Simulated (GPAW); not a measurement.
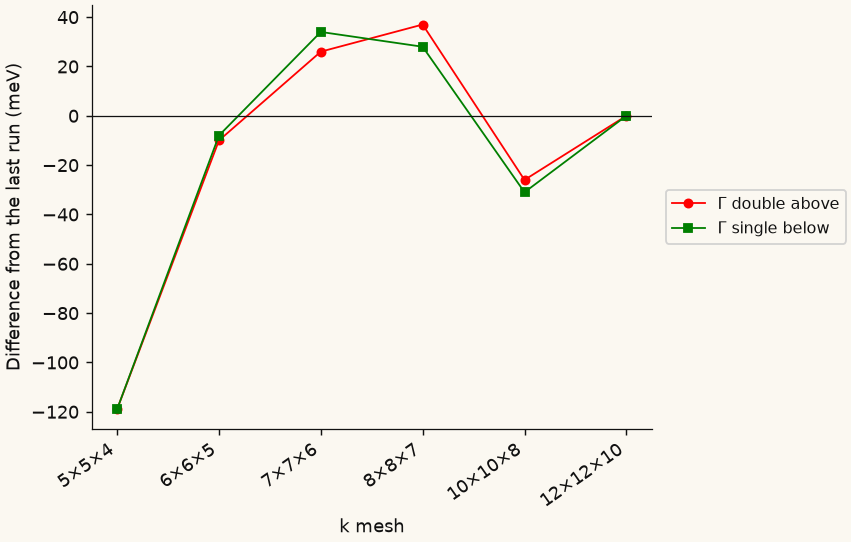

Levels of TiO, space group P4/mmm, 2 atoms in the cell (a = 3.009 Å, c = 3.680 Å (tetragonal axes)), a metal, as the k mesh is raised at fixed smearing. Each is counted from the Fermi level of its run and named by k point, degeneracy (spin aside) and its side in the last run. Method: PBE, GPAW PAW data sets (gpaw-data 1.2.1), no spin polarisation, no spin-orbit coupling, 800 eV cutoff, Fermi-Dirac smearing of 0.05 eV (GPAW 26.7.0).

**How do these levels converge with the mesh?**

They move together: their mean lies up to 119 meV from that of the last run, and each level follows the mean within 5 meV. So it is mostly the Fermi level that moves: it is fixed by counting states on the mesh. The last step, from 10×10×8 to 12×12×10, still moves them by up to 31 meV.

| k mesh | Γ double above (eV) | Γ single below (eV) |
| --- | --- | --- |
| 5×5×4 | 1.887 | −0.638 |
| 6×6×5 | 1.996 | −0.527 |
| 7×7×6 | 2.032 | −0.485 |
| 8×8×7 | 2.043 | −0.491 |
| 10×10×8 | 1.980 | −0.550 |
| 12×12×10 | 2.006 | −0.519 |

Semilocal functionals often make such compounds metallic where correlation or magnetic order opens a gap, which also shifts bond lengths. The cell was built by a generator and needn't be a form met in nature.

Cost: 6 timed runs behind this needed 11 to 80 s of wall time each (median 25 s), on one thread of Arm Neoverse V1. The hosts were shared with other jobs.
